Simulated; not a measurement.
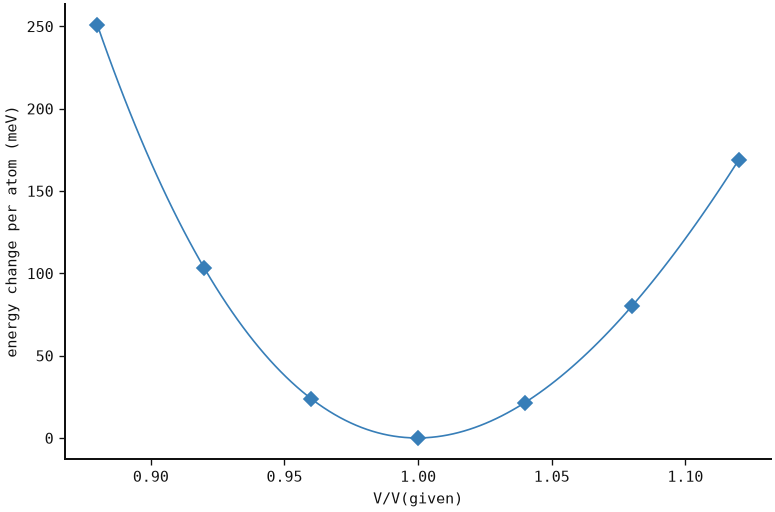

The plot gives the computed energy change per atom against V/V(given).

Computed with an electronic-structure code: plane-wave DFT, scalar-relativistic PAW made under PBE with cores redone for the functional, no dispersion; the given relaxed cell is scaled uniformly, energy at zero smearing counts from the unscaled cell, pressure at the given Fermi-Dirac smearing is positive in compression. Level: RPBE, no spin polarisation.

Q: For which of these solids was it computed?
A. K, P6_3/mmc (No. 194), 80.8 Å³/atom
B. W, P6_3/mmc (No. 194), 16.7 Å³/atom
C. Hg, Fd-3m (No. 227), 133.4 Å³/atom

A: B, W: energy change per atom from 0 meV to 251 meV, V0 16.74 Å³/atom, B0 270 GPa. The others give: Hg, energy change per atom from −2.60 meV to 4.83 meV; K, energy change per atom from 0.00 meV to 13.42 meV, V0 80.65 Å³/atom, B0 3.1 GPa.

For Hg, limits of the calculation: the volumes run don't bracket the minimum of the energy, so any equilibrium value is extrapolated.

Run times: 21 timed runs behind this (RPBE equation of state; inputs of 2 to 4 atoms) took 1.3 to 4.9 s of wall time each (median 2.3 s), on 2 threads of Arm Neoverse V1 (where recorded). Some hosts were shared with other jobs. The program was a development build.
